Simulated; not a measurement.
## Geometry relaxation, with input and output: CoP3 (part 1 of 2)

System: CoP3 (P1, 8 atoms in the cell).
Method: DFT PBE, scalar-relativistic, plane waves, PAW.

The structure was made by swapping elements on the sites of another compound; it need not be a known phase. The run did not end well. It belongs to a series of runs on one base structure; here: A15 type (Pm-3n, No. 223); cell x1, atoms moved at random (sigma 0.05 Å) and cell strained at random (1.5 %), then relaxed without symmetry. Figures and captions count atoms from 1; the log counts them from 0 in places.

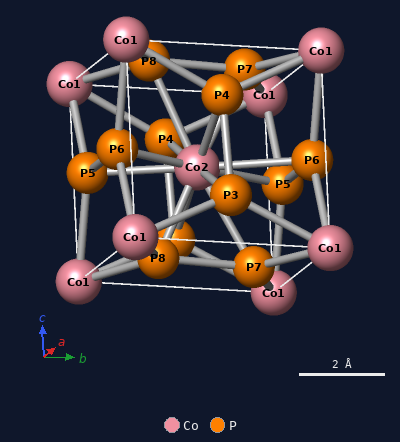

*The structure as given in the input (ball-and-stick view of the cell of the calculation, seen at an oblique angle; atoms are numbered from 1 in the order of the input).*

Outcome

| quantity | value |
| --- | --- |
| outcome | stopped at the time limit |
| space group (tolerance 0.01 Å) | P1 (1) → P-1 (2) |
| final cell | a = 4.868 Å, b = 4.519 Å, c = 5.105 Å, α = 90.06°, β = 86.35°, γ = 90.00° |
| hardware | 1 thread of Intel Xeon @ 2.50GHz (Skylake/Cascade Lake), 128 GiB of memory available, shared host |
| wall time | 14 min |
| peak memory | 0.64 GiB |

Diagnosis

The run was cut off by its time limit, so the output is incomplete.

The input
```yaml
crystal:
  lattice:
    - [4.6902488426, 0.0731597275, 0.0502383546]
    - [0.0731597275, 4.7843702164, -0.1124267483]
    - [0.0502383546, -0.1124267483, 4.7858467805]
  atoms:
    - { symbol: Co, position: [0.017582353, 0.9966863587, -0.004228209] }
    - { symbol: Co, position: [0.4945709486, 0.4893921098, 0.4941048465] }
    - { symbol: P, position: [-0.0077506811, 0.5060393539, 0.2423818134] }
    - { symbol: P, position: [-0.0020460002, 0.4835332573, 0.7471352535] }
    - { symbol: P, position: [0.2371272871, 1.0016820139, 0.4966869121] }
    - { symbol: P, position: [0.7510112092, 1.0050565541, 0.5022330961] }
    - { symbol: P, position: [0.4972420688, 0.7554462169, 0.0038761662] }
    - { symbol: P, position: [0.5122628146, 0.2621641354, 0.0178101212] }
basis:
  ecutwfc: 420
kpoints:
  mp_grid: { grid: [6, 6, 6] }
hamiltonian:
  xc: pbe
scf:
  occupations: { method: gaussian, width: 0.1 }
output:
  forces: true
  stress: true
  eigenvalues: true
relax:
  adjacent_minimum: "off"
  f_tol: 0.015
  max_steps: 120
  cell: { stress_tol: 0.15 }
```

Launch command:
```bash
dft run input.yaml --threads 1 --pin off --max-ram 2560MiB --backend cpu --events-out ev --progress --plain --runs-dir out
```

What the program printed
```
Engine: dft, x86_64-unknown-linux-gnu
Pseudopotentials: kind: paw
Pseudopotential: Co, paw, valence charge 17, recommended cutoff 420 eV (normal), Co.paw
Pseudopotential: P, paw, valence charge 5, recommended cutoff 420 eV (normal), P.paw
Functional definition: PBE
  parameter kappa = 0.804
  parameter beta = 0.06672455060314922
  exchange = pbe_x(kappa = kappa, mu = beta*pi^2/3)
  correlation = pbe_c(beta = beta)
Crystal: 8 atoms, lattice volume = 107.296 Å³
Basis set: ecut = 420 eV, 2069 PW (Γ), exchange–correlation on 64×64×64 points (8 copies of the dense FFT grid, shifted against one another)
Bands: 40, of which v1, the nominal top of the filled ones, is band 32 counted from 1 (31 counted from 0)
Symmetry: 1 space group operations
Space group: P1 (ITA 1), of the structure as read, at distance tolerance 4.8e-5 Å
k-points: 112 of 216 (time reversal used)
Non-local potential: Co, projectors of the file, l = 0: 3, l = 1: 2, l = 2: 3, l = 3: 1
Non-local potential: P, projectors of the file, l = 0: 2, l = 1: 2, l = 2: 2
PAW form: soft (Blöchl's): semilocal exchange-correlation on the pseudo side does not see the compensation charge
PAW one-centre angular grid: Co, 590 points (default); XC on 64 Gauss nodes
PAW one-centre angular grid: P, 110 points (default); XC on 64 Gauss nodes
Initial density: superposition of atomic densities (neutral atoms: chi_scale 0, normalization atom), corrected by the library's trained network
Initial wavefunctions: pseudopotential atomic-orbital guess
Functional: x = pbe(κ = 0.804, μ = 0.2195149727645171), c = pbe(β = 0.06672455060314922)
SCF iter   1: F=—  HF=-14782.230953 eV  |F-HF|=—  |Δ(HF+E_count)|=         —  Δρ=8.37e-3  dr2=5.85e-2  ethr=1.77e-3  ⟨swp⟩=8.1  Hψ=20843  notcnv=0
preconditioner: auto → Kerker (q_TF=auto, 2.503 Å⁻¹)  [metal: Δε(μ)=0.010 eV  Ē_g=6.654 eV  σ=0.100 eV  W_gap=0.06  n_scr=26 (ndim 8)  ℏωp=24.8 eV  f_vac=0.000  D(μ)=5.87/eV (n_scr^D=56)]
SCF iter   2: F=—  HF=-14782.230841 eV  |F-HF|=—  |Δ(HF+E_count)|=   1.12e-4  Δρ=2.77e-3  dr2=3.63e-3  ethr=9.14e-5  ⟨swp⟩=1.1  Hψ=5385  notcnv=0
SCF iter   3: F=—  HF=-14782.230763 eV  |F-HF|=—  |Δ(HF+E_count)|=   7.83e-5  Δρ=1.14e-3  dr2=7.58e-4  ethr=5.68e-6  ⟨swp⟩=2.0  Hψ=6432  notcnv=0
SCF iter   4: F=—  HF=-14782.230770 eV  |F-HF|=—  |Δ(HF+E_count)|=   7.98e-6  Δρ=2.10e-4  dr2=3.36e-5  ethr=1.18e-6  ⟨swp⟩=2.6  Hψ=6992  notcnv=0
SCF iter   5: F=—  HF=-14782.230712 eV  |F-HF|=—  |Δ(HF+E_count)|=   5.81e-5  Δρ=1.14e-4  dr2=1.06e-5  ethr=5.25e-8  ⟨swp⟩=1.7  Hψ=5737  notcnv=0
SCF iter   6: F=—  HF=-14782.230712 eV  |F-HF|=—  |Δ(HF+E_count)|=   3.37e-7  Δρ=5.67e-5  dr2=2.92e-6  ethr=1.66e-8  ⟨swp⟩=1.0  Hψ=4281  notcnv=0
SCF iter   7: F=—  HF=-14782.230712 eV  |F-HF|=—  |Δ(HF+E_count)|=   1.65e-7  Δρ=1.69e-5  dr2=2.72e-7  ethr=4.56e-9  ⟨swp⟩=1.0  Hψ=4282  notcnv=0
SCF iter   8: F=-14782.230712 eV  HF=-14782.230712 eV  |F-HF|=1.30e-8  |Δ(HF+E_count)|=   1.77e-8  Δρ=3.91e-6  dr2=1.48e-8  ethr=1.56e-10  ⟨swp⟩=8.1  Hψ=16403  notcnv=0
SCF 1 converged in 8 iterations: F = -14782.230712 eV  dr2 = 1.48e-8
  greatest PAW one-centre occupation: 1.001 electrons in one spin orbital (limit 2), on the Co atom at site 1 (counted from 0), in its partial waves of l = 1
relax step   1: F+E_penalty+E_count = -14782.23071186 eV  Δ(F+E_penalty+E_count) = +0.000e0 eV  max|allowed force component| = 3.232e-1 eV/Å  Δτ_max = 0.0000 Å  P = -1.527 GPa  Ω = 107.296 Å³  (8 SCF iters, dr2 threshold 1.00e-7 eV, accepted)
Crystal: 8 atoms, lattice volume = 106.485 Å³
Basis set: ecut = 420 eV, 2059 PW (Γ), exchange–correlation on 64×64×64 points (8 copies of the dense FFT grid, shifted against one another)
Initial density: handed on by an earlier stage of this run
Initial wavefunctions: those handed on with the density
iter 1 solved again at ethr=2.10e-5 eV; its pass at ethr=3.10e-3 eV (dr2=1.34e-2 eV) is discarded
SCF iter   1: F=—  HF=-14782.286805 eV  |F-HF|=—  |Δ(HF+E_count)|=         —  Δρ=2.94e-3  dr2=1.25e-2  ethr=2.10e-5  ⟨swp⟩=1.6  Hψ=22196  notcnv=0
preconditioner: auto → Kerker (q_TF=auto, 2.506 Å⁻¹)  [metal: Δε(μ)=0.018 eV  Ē_g=6.701 eV  σ=0.100 eV  W_gap=0.10  n_scr=26 (ndim 8)  ℏωp=24.9 eV  f_vac=0.000  D(μ)=6.08/eV (n_scr^D=62)]
SCF iter   2: F=—  HF=-14782.284724 eV  |F-HF|=—  |Δ(HF+E_count)|=   2.08e-3  Δρ=1.67e-3  dr2=4.51e-3  ethr=1.95e-5  ⟨swp⟩=1.0  Hψ=4480  notcnv=0
SCF iter   3: F=—  HF=-14782.283532 eV  |F-HF|=—  |Δ(HF+E_count)|=   1.19e-3  Δρ=2.87e-4  dr2=7.10e-5  ethr=7.04e-6  ⟨swp⟩=2.0  Hψ=6261  notcnv=0
SCF iter   4: F=—  HF=-14782.283480 eV  |F-HF|=—  |Δ(HF+E_count)|=   5.22e-5  Δρ=1.04e-4  dr2=9.32e-6  ethr=1.11e-7  ⟨swp⟩=2.2  Hψ=6955  notcnv=0
iter 5 did not close the SCF: its close was put off for the readings that it lacked (scf_convergence_deferred on its scf_iter line)
SCF iter   5: F=-14782.283479 eV  HF=-14782.283479 eV  |F-HF|=9.08e-8  |Δ(HF+E_count)|=   1.19e-6  Δρ=2.59e-5  dr2=3.24e-7  ethr=1.46e-8  ⟨swp⟩=2.7  Hψ=8109  notcnv=0
SCF iter   6: F=-14782.283479 eV  HF=-14782.283479 eV  |F-HF|=3.12e-8  |Δ(HF+E_count)|=   5.60e-9  Δρ=9.41e-6  dr2=4.63e-8  ethr=5.07e-10  ⟨swp⟩=2.5  Hψ=16840  notcnv=0
SCF 2 converged in 6 iterations: F = -14782.283479 eV  dr2 = 4.63e-8
[... from here on the iterations of each SCF are left out, up to the last one ...]
relax step   2: F+E_penalty+E_count = -14782.28347892 eV  Δ(F+E_penalty+E_count) = -5.277e-2 eV  max|allowed force component| = 3.473e-1 eV/Å  Δτ_max = 0.0382 Å  P = -0.632 GPa  Ω = 106.485 Å³  energy of the carried Pulay correction = +2.609e-4 eV  (6 SCF iters, dr2 threshold 8.00e-7 eV, accepted)
Crystal: 8 atoms, lattice volume = 103.625 Å³
Basis set: ecut = 420 eV, 2013 PW (Γ), exchange–correlation on 64×64×64 points (8 copies of the dense FFT grid, shifted against one another)
preconditioner: auto → Kerker (q_TF=auto, 2.518 Å⁻¹)  [metal: Δε(μ)=0.009 eV  Ē_g=6.954 eV  σ=0.100 eV  W_gap=0.05  n_scr=26 (ndim 8)  ℏωp=25.3 eV  f_vac=0.000  D(μ)=6.44/eV (n_scr^D=74)]
SCF 3 converged in 7 iterations: F = -14782.559465 eV  dr2 = 3.38e-7
relax step   3: F+E_penalty+E_count = -14782.55946517 eV  Δ(F+E_penalty+E_count) = -2.760e-1 eV  max|allowed force component| = 6.502e-1 eV/Å  Δτ_max = 0.1910 Å  P = +3.851 GPa  Ω = 103.625 Å³  energy of the carried Pulay correction = +1.197e-3 eV  (7 SCF iters, dr2 threshold 8.00e-7 eV, accepted)
Crystal: 8 atoms, lattice volume = 102.040 Å³
Basis set: ecut = 420 eV, 1993 PW (Γ), exchange–correlation on 64×64×64 points (8 copies of the dense FFT grid, shifted against one another)
preconditioner: auto → Kerker (q_TF=auto, 2.524 Å⁻¹)  [metal: Δε(μ)=0.009 eV  Ē_g=7.244 eV  σ=0.100 eV  W_gap=0.05  n_scr=26 (ndim 8)  ℏωp=25.5 eV  f_vac=0.000  D(μ)=5.72/eV (n_scr^D=56)]
SCF 4 converged in 7 iterations: F = -14782.975889 eV  dr2 = 7.58e-7
relax step   4: F+E_penalty+E_count = -14782.97588934 eV  Δ(F+E_penalty+E_count) = -4.164e-1 eV  max|allowed force component| = 1.653e0 eV/Å  Δτ_max = 0.2000 Å  P = +8.554 GPa  Ω = 102.040 Å³  energy of the carried Pulay correction = +1.727e-3 eV  (7 SCF iters, dr2 threshold 8.00e-7 eV, accepted)
Crystal: 8 atoms, lattice volume = 103.374 Å³
Basis set: ecut = 420 eV, 2009 PW (Γ), exchange–correlation on 64×64×64 points (8 copies of the dense FFT grid, shifted against one another)
preconditioner: auto → Kerker (q_TF=auto, 2.519 Å⁻¹)  [metal: Δε(μ)=0.009 eV  Ē_g=7.341 eV  σ=0.100 eV  W_gap=0.05  n_scr=26 (ndim 8)  ℏωp=25.3 eV  f_vac=0.000  D(μ)=4.90/eV (n_scr^D=36)]
SCF 5 converged in 7 iterations: F = -14783.856131 eV  dr2 = 3.59e-7
relax step   5: F+E_penalty+E_count = -14783.85613122 eV  Δ(F+E_penalty+E_count) = -8.802e-1 eV  max|allowed force component| = 1.592e0 eV/Å  Δτ_max = 0.1920 Å  P = +8.268 GPa  Ω = 103.374 Å³  energy of the carried Pulay correction = +1.281e-3 eV  (7 SCF iters, dr2 threshold 8.00e-7 eV, accepted)
Crystal: 8 atoms, lattice volume = 107.322 Å³
Basis set: ecut = 420 eV, 2085 PW (Γ), exchange–correlation on 64×64×64 points (8 copies of the dense FFT grid, shifted against one another)
preconditioner: auto → Kerker (q_TF=auto, 2.503 Å⁻¹)  [metal: Δε(μ)=0.002 eV  Ē_g=7.196 eV  σ=0.100 eV  W_gap=0.01  n_scr=26 (ndim 8)  ℏωp=24.8 eV  f_vac=0.000  D(μ)=5.43/eV (n_scr^D=50)]
SCF 6 converged in 8 iterations: F = -14785.154888 eV  dr2 = 1.52e-7
relax step   6: F+E_penalty+E_count = -14785.15488782 eV  Δ(F+E_penalty+E_count) = -1.299e0 eV  max|allowed force component| = 1.139e0 eV/Å  Δτ_max = 0.1938 Å  P = +0.993 GPa  Ω = 107.322 Å³  energy of the carried Pulay correction = -8.186e-6 eV  (8 SCF iters, dr2 threshold 8.00e-7 eV, accepted)
Crystal: 8 atoms, lattice volume = 107.062 Å³
Basis set: ecut = 420 eV, 2091 PW (Γ), exchange–correlation on 64×64×64 points (8 copies of the dense FFT grid, shifted against one another)
preconditioner: auto → Kerker (q_TF=auto, 2.504 Å⁻¹)  [metal: Δε(μ)=0.035 eV  Ē_g=7.279 eV  σ=0.100 eV  W_gap=0.20  n_scr=26 (ndim 8)  ℏωp=24.9 eV  f_vac=0.000  D(μ)=4.18/eV (n_scr^D=30)]
SCF 7 converged in 7 iterations: F = -14785.904836 eV  dr2 = 1.45e-7
relax step   7: F+E_penalty+E_count = -14785.90483565 eV  Δ(F+E_penalty+E_count) = -7.499e-1 eV  max|allowed force component| = 7.787e-1 eV/Å  Δτ_max = 0.2000 Å  P = +0.750 GPa  Ω = 107.062 Å³  energy of the carried Pulay correction = +7.521e-5 eV  (7 SCF iters, dr2 threshold 8.00e-7 eV, accepted)
Crystal: 8 atoms, lattice volume = 106.981 Å³
Basis set: ecut = 420 eV, 2087 PW (Γ), exchange–correlation on 64×64×64 points (8 copies of the dense FFT grid, shifted against one another)
preconditioner: auto → Kerker (q_TF=auto, 2.504 Å⁻¹)  [metal: Δε(μ)=0.005 eV  Ē_g=7.341 eV  σ=0.100 eV  W_gap=0.03  n_scr=26 (ndim 8)  ℏωp=24.9 eV  f_vac=0.000  D(μ)=3.81/eV (n_scr^D=26)]
SCF 8 converged in 7 iterations: F = -14786.390417 eV  dr2 = 2.24e-7
relax step   8: F+E_penalty+E_count = -14786.39041732 eV  Δ(F+E_penalty+E_count) = -4.856e-1 eV  max|allowed force component| = 8.573e-1 eV/Å  Δτ_max = 0.2000 Å  P = +1.116 GPa  Ω = 106.981 Å³  energy of the carried Pulay correction = +1.011e-4 eV  (7 SCF iters, dr2 threshold 8.00e-7 eV, accepted)
Crystal: 8 atoms, lattice volume = 108.504 Å³
Basis set: ecut = 420 eV, 2127 PW (Γ), exchange–correlation on 64×64×64 points (8 copies of the dense FFT grid, shifted against one another)
preconditioner: auto → Kerker (q_TF=auto, 2.499 Å⁻¹)  [metal: Δε(μ)=0.006 eV  Ē_g=7.359 eV  σ=0.100 eV  W_gap=0.03  n_scr=26 (ndim 8)  ℏωp=24.7 eV  f_vac=0.000  D(μ)=3.49/eV (n_scr^D=26)]
SCF 9 converged in 6 iterations: F = -14786.716386 eV  dr2 = 6.52e-7
relax step   9: F+E_penalty+E_count = -14786.71638633 eV  Δ(F+E_penalty+E_count) = -3.260e-1 eV  max|allowed force component| = 4.700e-1 eV/Å  Δτ_max = 0.2000 Å  P = +0.691 GPa  Ω = 108.504 Å³  energy of the carried Pulay correction = -3.852e-4 eV  (6 SCF iters, dr2 threshold 8.00e-7 eV, accepted)
Crystal: 8 atoms, lattice volume = 111.492 Å³
Basis set: ecut = 420 eV, 2177 PW (Γ), exchange–correlation on 64×64×64 points (8 copies of the dense FFT grid, shifted against one another)
preconditioner: auto → Kerker (q_TF=auto, 2.487 Å⁻¹)  [metal: Δε(μ)=0.004 eV  Ē_g=7.281 eV  σ=0.100 eV  W_gap=0.02  n_scr=28 (ndim 8)  ℏωp=24.4 eV  f_vac=0.000  D(μ)=3.38/eV (n_scr^D=26)]
SCF 10 converged in 8 iterations: F = -14786.693300 eV  dr2 = 1.08e-7
relax step  10: F+E_penalty+E_count = -14786.69330029 eV  Δ(F+E_penalty+E_count) = +2.309e-2 eV  max|allowed force component| = 8.043e-1 eV/Å  Δτ_max = 0.1339 Å  P = -0.620 GPa  Ω = 111.492 Å³  energy of the carried Pulay correction = -1.320e-3 eV  (8 SCF iters, dr2 threshold 8.00e-7 eV, rejected (line search))
Crystal: 8 atoms, lattice volume = 109.610 Å³
Basis set: ecut = 420 eV, 2147 PW (Γ), exchange–correlation on 64×64×64 points (8 copies of the dense FFT grid, shifted against one another)
preconditioner: auto → Kerker (q_TF=auto, 2.494 Å⁻¹)  [metal: Δε(μ)=0.012 eV  Ē_g=7.345 eV  σ=0.100 eV  W_gap=0.07  n_scr=28 (ndim 8)  ℏωp=24.6 eV  f_vac=0.000  D(μ)=3.11/eV (n_scr^D=22)]
SCF 11 converged in 10 iterations: F = -14786.799252 eV  dr2 = 1.63e-10
relax step  11: F+E_penalty+E_count = -14786.79925185 eV  Δ(F+E_penalty+E_count) = -8.287e-2 eV  max|allowed force component| = 2.259e-1 eV/Å  Δτ_max = 0.0617 Å  P = +0.431 GPa  Ω = 109.610 Å³  energy of the carried Pulay correction = -7.341e-4 eV  (10 SCF iters, accepted)
Crystal: 8 atoms, lattice volume = 110.139 Å³
Basis set: ecut = 420 eV, 2149 PW (Γ), exchange–correlation on 64×64×64 points (8 copies of the dense FFT grid, shifted against one another)
preconditioner: auto → Kerker (q_TF=auto, 2.492 Å⁻¹)  [metal: Δε(μ)=0.003 eV  Ē_g=7.335 eV  σ=0.100 eV  W_gap=0.02  n_scr=28 (ndim 8)  ℏωp=24.5 eV  f_vac=0.000  D(μ)=3.79/eV (n_scr^D=28)]
SCF 12 converged in 7 iterations: F = -14786.810597 eV  dr2 = 1.19e-7
relax step  12: F+E_penalty+E_count = -14786.81059680 eV  Δ(F+E_penalty+E_count) = -1.134e-2 eV  max|allowed force component| = 8.030e-2 eV/Å  Δτ_max = 0.0626 Å  P = +0.332 GPa  Ω = 110.139 Å³  energy of the carried Pulay correction = -8.995e-4 eV  (7 SCF iters, dr2 threshold 8.00e-7 eV, accepted)
Crystal: 8 atoms, lattice volume = 110.769 Å³
Basis set: ecut = 420 eV, 2169 PW (Γ), exchange–correlation on 64×64×64 points (8 copies of the dense FFT grid, shifted against one another)
preconditioner: auto → Kerker (q_TF=auto, 2.490 Å⁻¹)  [metal: Δε(μ)=0.011 eV  Ē_g=7.314 eV  σ=0.100 eV  W_gap=0.06  n_scr=28 (ndim 8)  ℏωp=24.4 eV  f_vac=0.000  D(μ)=3.30/eV (n_scr^D=26)]
SCF 13 converged in 6 iterations: F = -14786.813660 eV  dr2 = 6.72e-8
relax step  13: F+E_penalty+E_count = -14786.81366025 eV  Δ(F+E_penalty+E_count) = -3.063e-3 eV  max|allowed force component| = 6.162e-2 eV/Å  Δτ_max = 0.0354 Å  P = -0.060 GPa  Ω = 110.769 Å³  energy of the carried Pulay correction = -1.096e-3 eV  (6 SCF iters, dr2 threshold 8.00e-7 eV, accepted)
Crystal: 8 atoms, lattice volume = 112.089 Å³
Basis set: ecut = 420 eV, 2211 PW (Γ), exchange–correlation on 64×64×64 points (8 copies of the dense FFT grid, shifted against one another)
preconditioner: auto → Kerker (q_TF=auto, 2.485 Å⁻¹)  [metal: Δε(μ)=0.008 eV  Ē_g=7.368 eV  σ=0.100 eV  W_gap=0.05  n_scr=28 (ndim 8)  ℏωp=24.3 eV  f_vac=0.000  D(μ)=3.38/eV (n_scr^D=26)]
SCF 14 converged in 7 iterations: F = -14786.691373 eV  dr2 = 6.79e-8
relax step  14: F+E_penalty+E_count = -14786.69137294 eV  Δ(F+E_penalty+E_count) = +1.223e-1 eV  max|allowed force component| = 1.444e0 eV/Å  Δτ_max = 0.1460 Å  P = +1.853 GPa  Ω = 112.089 Å³  energy of the carried Pulay correction = -1.503e-3 eV  (7 SCF iters, dr2 threshold 5.58e-7 eV, rejected (line search))
Crystal: 8 atoms, lattice volume = 111.730 Å³
Basis set: ecut = 420 eV, 2189 PW (Γ), exchange–correlation on 64×64×64 points (8 copies of the dense FFT grid, shifted against one another)
preconditioner: auto → Kerker (q_TF=auto, 2.486 Å⁻¹)  [metal: Δε(μ)=0.003 eV  Ē_g=7.298 eV  σ=0.100 eV  W_gap=0.02  n_scr=28 (ndim 8)  ℏωp=24.3 eV  f_vac=0.000  D(μ)=2.79/eV (n_scr^D=18)]
SCF 15 converged in 10 iterations: F = -14786.817742 eV  dr2 = 1.24e-10
relax step  15: F+E_penalty+E_count = -14786.81774207 eV  Δ(F+E_penalty+E_count) = -4.082e-3 eV  max|allowed force component| = 8.500e-2 eV/Å  Δτ_max = 0.0568 Å  P = -0.286 GPa  Ω = 111.730 Å³  energy of the carried Pulay correction = -1.393e-3 eV  (10 SCF iters, accepted)
Crystal: 8 atoms, lattice volume = 112.068 Å³
Basis set: ecut = 420 eV, 2207 PW (Γ), exchange–correlation on 64×64×64 points (8 copies of the dense FFT grid, shifted against one another)
iter 1 solved again at ethr=5.02e-5 eV; its pass at ethr=3.10e-3 eV (dr2=3.21e-2 eV) is discarded
SCF iter   1: F=—  HF=-14786.828287 eV  |F-HF|=—  |Δ(HF+E_count)|=         —  Δρ=6.00e-3  dr2=3.22e-2  ethr=5.02e-5  ⟨swp⟩=2.0  Hψ=26520  notcnv=0
preconditioner: auto → Kerker (q_TF=auto, 2.485 Å⁻¹)  [metal: Δε(μ)=0.017 eV  Ē_g=7.312 eV  σ=0.100 eV  W_gap=0.09  n_scr=28 (ndim 8)  ℏωp=24.3 eV  f_vac=0.000  D(μ)=2.82/eV (n_scr^D=18)]
SCF iter   2: F=—  HF=-14786.824661 eV  |F-HF|=—  |Δ(HF+E_count)|=   3.63e-3  Δρ=3.11e-3  dr2=1.03e-2  ethr=5.02e-5  ⟨swp⟩=1.0  Hψ=4480  notcnv=0
SCF iter   3: F=—  HF=-14786.822764 eV  |F-HF|=—  |Δ(HF+E_count)|=   1.90e-3  Δρ=3.28e-4  dr2=1.19e-4  ethr=1.60e-5  ⟨swp⟩=2.1  Hψ=6334  notcnv=0
SCF iter   4: F=—  HF=-14786.822687 eV  |F-HF|=—  |Δ(HF+E_count)|=   7.65e-5  Δρ=1.60e-4  dr2=2.24e-5  ethr=1.86e-7  ⟨swp⟩=2.4  Hψ=8022  notcnv=0
SCF iter   5: F=—  HF=-14786.822688 eV  |F-HF|=—  |Δ(HF+E_count)|=   3.34e-7  Δρ=5.59e-5  dr2=3.23e-6  ethr=3.51e-8  ⟨swp⟩=2.2  Hψ=7279  notcnv=0
SCF iter   6: F=-14786.822687 eV  HF=-14786.822687 eV  |F-HF|=1.19e-7  |Δ(HF+E_count)|=   1.46e-7  Δρ=1.33e-5  dr2=3.01e-7  ethr=1.25e-9  ⟨swp⟩=8.0  Hψ=20747  notcnv=0
SCF 16 converged in 6 iterations: F = -14786.822687 eV  dr2 = 3.01e-7
relax step  16: F+E_penalty+E_count = -14786.82268732 eV  Δ(F+E_penalty+E_count) = -4.945e-3 eV  max|allowed force component| = 4.662e-2 eV/Å  Δτ_max = 0.0300 Å  P = +0.221 GPa  Ω = 112.068 Å³  energy of the carried Pulay correction = -1.497e-3 eV  (6 SCF iters, dr2 threshold 8.00e-7 eV, accepted)
```
